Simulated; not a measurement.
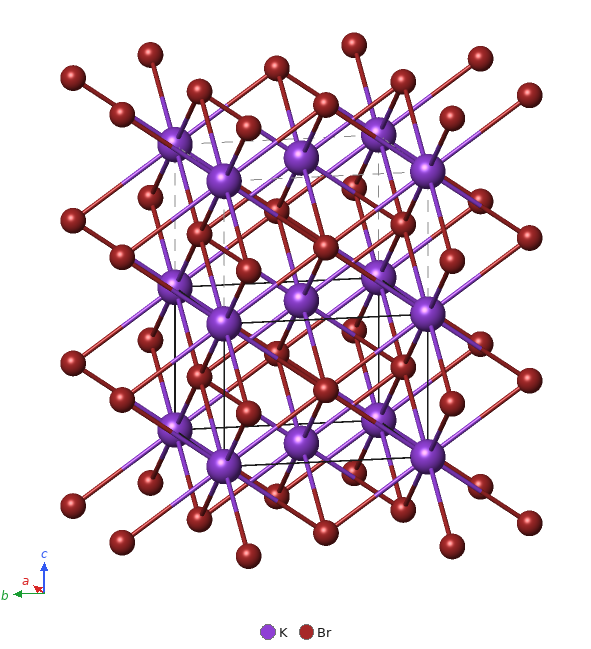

A ball-and-stick picture of a crystal structure, seen from a general direction. The conventional unit cell (solid box) is repeated to 1×1×2 cells. A few atoms beyond the faces are included.

KBr, space group Cmmm (No. 65), a = 5.50 Å, b = 5.75 Å, c = 3.98 Å, α = 90.00°, β = 90.00°, γ = 90.00°.

Level of theory and settings: DFT, r2SCAN, plane waves, PAW, plane waves up to 500 eV, k-points about 0.26 Å⁻¹ apart, no spin polarisation.

### Does it come out as a metal, or with a gap?

An insulator at this level, with a gap of 4.77 eV, indirect; the smallest direct gap is 5.02 eV.

### What is the computed pressure?

The computed pressure is 0.0 GPa, close to zero.

The model was built from a structure type filled with these elements by a generator (whether the compound takes this form wasn't checked). The cell was then strained or its atoms displaced on purpose. It went into a calculation with the program.

Run time: the r2SCAN single point behind this (2 atoms in its input) needed 5.5 s of wall time on 4 threads (processor not recorded). Launch command: `dft run input.yaml --threads 4 --pin off --max-ram 3686MiB --backend cpu --events-out ev --progress --plain --runs-dir out`. The program was a development build.
